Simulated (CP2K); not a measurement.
## Energy of BiS along an even scaling of the cell

System: BiS (R-3m, 2 atoms in the cell).
Method: Kohn-Sham DFT of a periodic cell, PBE, GTH-PBE with UZH-TZVP basis, no spin polarisation (CP2K 2026.2).

The 6 runs differ only in the geometry, by an even scaling of the cell at fixed fractional positions. The structure was made by swapping elements on the sites of another compound; it need not be a known phase.

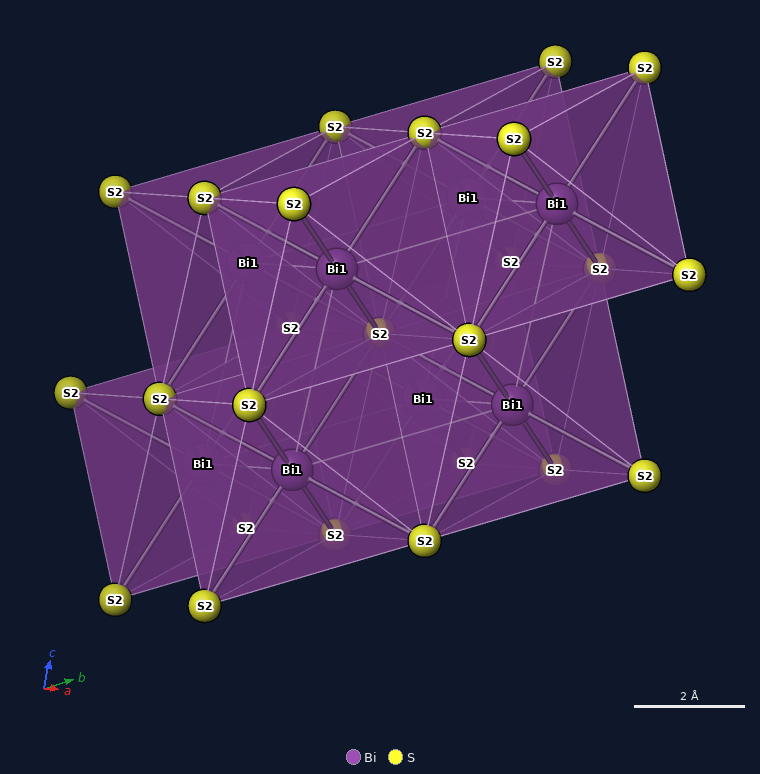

Figure 1. The structure of run 4 (polyhedral view of the reduced cell, seen at an oblique angle; polyhedra are completed across the faces of the cell; atoms are numbered from 1 in the order of the input).

**Input of run 4**
```
&GLOBAL
  PROJECT bis_eos
  RUN_TYPE ENERGY_FORCE
  PRINT_LEVEL LOW
&END GLOBAL
&FORCE_EVAL
  METHOD QS
  STRESS_TENSOR ANALYTICAL
  &DFT
    BASIS_SET_FILE_NAME BASIS_MOLOPT_UZH
    POTENTIAL_FILE_NAME POTENTIAL_UZH
    WFN_RESTART_FILE_NAME previous-RESTART.kp
    &MGRID
      CUTOFF 450
      REL_CUTOFF 60
      NGRIDS 5
    &END MGRID
    &QS
      METHOD GPW
      EPS_DEFAULT 1.0E-10
    &END QS
    &KPOINTS
      SCHEME MONKHORST-PACK 8 8 8
      GAMMA_CENTERED T
      SYMMETRY T
      SYMMETRY_BACKEND SPGLIB
    &END KPOINTS
    &SCF
      SCF_GUESS RESTART
      EPS_SCF 1.0E-6
      MAX_SCF 100
      ADDED_MOS 10
      CHOLESKY OFF
      EPS_EIGVAL 1.0E-7
      &DIAGONALIZATION ON
        ALGORITHM STANDARD
      &END DIAGONALIZATION
      &MIXING ON
        METHOD BROYDEN_MIXING
        ALPHA 0.4
        BETA 1.5
        NBUFFER 8
      &END MIXING
      &SMEAR ON
        METHOD FERMI_DIRAC
        ELECTRONIC_TEMPERATURE [K] 580.226
      &END SMEAR
    &END SCF
    &XC
      &XC_FUNCTIONAL PBE
      &END XC_FUNCTIONAL
    &END XC
    &PRINT
      &KPOINTS ON
      &END KPOINTS
      &MULLIKEN ON
      &END MULLIKEN
      &MO ON
        ENERGIES T
        OCCUPATION_NUMBERS T
        &EACH
          QS_SCF 0
        &END EACH
        ADD_LAST NUMERIC
      &END MO
    &END PRINT
  &END DFT
  &SUBSYS
    &CELL
      A 4.2926816216 0.0000000000 0.0000000000
      B 2.1922938834 3.6906588887 0.0000000000
      C 2.1922938886 1.2476545085 3.4733731808
      PERIODIC XYZ
    &END CELL
    &COORD
      SCALED
      Bi  0.0000000000 0.0000000000 0.0000000000
      S   0.5000000000 0.5000000000 0.5000000000
    &END COORD
    &KIND Bi
      BASIS_SET TZVP-MOLOPT-PBE-GTH-q5
      POTENTIAL GTH-PBE-q5
    &END KIND
    &KIND S
      BASIS_SET TZVP-MOLOPT-PBE-GTH-q6
      POTENTIAL GTH-PBE-q6
    &END KIND
    &PRINT
      &ATOMIC_COORDINATES ON
      &END ATOMIC_COORDINATES
      &CELL ON
      &END CELL
    &END PRINT
  &END SUBSYS
  &PRINT
    &FORCES ON
    &END FORCES
    &STRESS_TENSOR ON
    &END STRESS_TENSOR
  &END PRINT
&END FORCE_EVAL
```

Command:
```bash
OMP_NUM_THREADS=1 cp2k.psmp -i bis_eos.inp -o bis_eos.out
```

Lattice vectors (Å) and fractional positions of run 4:
```
   4.292682    0.000000    0.000000
   2.192294    3.690659    0.000000
   2.192294    1.247655    3.473373
Bi  0.000000  0.000000  0.000000
S   0.500000  0.500000  0.500000
```

Run 5 differs from it as follows:
```diff
-      A 4.2926816216 0.0000000000 0.0000000000
-      B 2.1922938834 3.6906588887 0.0000000000
-      C 2.1922938886 1.2476545085 3.4733731808
+      A 4.3205569587 0.0000000000 0.0000000000
+      B 2.2065299569 3.7146248776 0.0000000000
+      C 2.2065299621 1.2557563882 3.4959281841
```

**Results, with one run withheld**

```tsv
run	volume per atom (Å³)	free energy per atom, from the lowest run given (meV)	pressure (GPa)
1	25.356	13.16	3.45
2	25.896	4.16	1.93
3	26.435	0.00	0.57
4	27.514	4.24	−1.74
5	28.054	?	?
6	28.593	22.49	−3.60
```

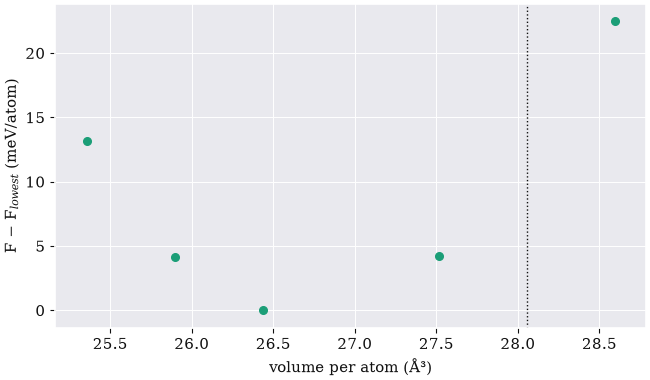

Figure 2. Free energy per atom of the runs given; the dotted line marks run 5.

What should run 5 give?

A cubic polynomial in V^(−2/3) (the Birch–Murnaghan form), fitted to the 5 runs given, misses them by under 0.01 meV per atom. With x = V^(−2/3) − 0.11189 Å⁻², it reads F = −0.41836 − 197 x + 9.0401e+05 x² + 1.4241e+06 x³ (meV per atom). At run 5 it gives 11.81 meV per atom, and the run itself gives 11.80. The slope of the fit gives a pressure −dF/dV of −2.73 GPa there, and the run prints −2.73 GPa. The fit has its minimum at 26.680 Å³ per atom, where V d²F/dV² gives 60.6 GPa. Cell shape and fractional positions are held, so this is the stiffness under even scaling; the relaxed bulk modulus wasn't computed.

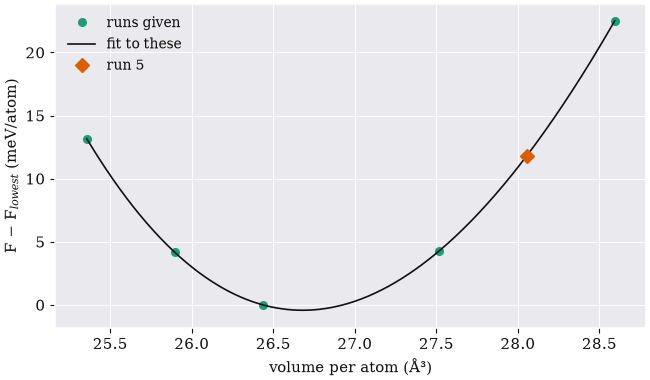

Figure 3. The fit and the withheld run.

**Some lines of the output (run 5)**
```
[...]
 CELL| Volume [angstrom^3]:                                            56.107020
 CELL_REF| Volume [angstrom^3]:                                        56.107020
                        Smear method:                                FERMI_DIRAC
  Step     Update method      Time    Convergence         Total energy    Change
  Fermi energy:                                                 0.18445526452025
  Total energy:                                               -15.70354282548669
  Total energy (extrapolated to T->0):                        -15.70329817532876
 MO| E(Fermi):            0.184455 a.u.          5.019283 eV
```

Notes: Spin–orbit coupling is left out, which matters for Bi. The cell holds an odd number of electrons but the run has no spin polarisation.

Cost: 6 timed runs behind this (PBE single point; inputs of 2 atoms) took 27 to 29 s of wall time each (median 28 s), on one thread of Arm Neoverse V1. The hosts were shared with other jobs, which can slow a run.
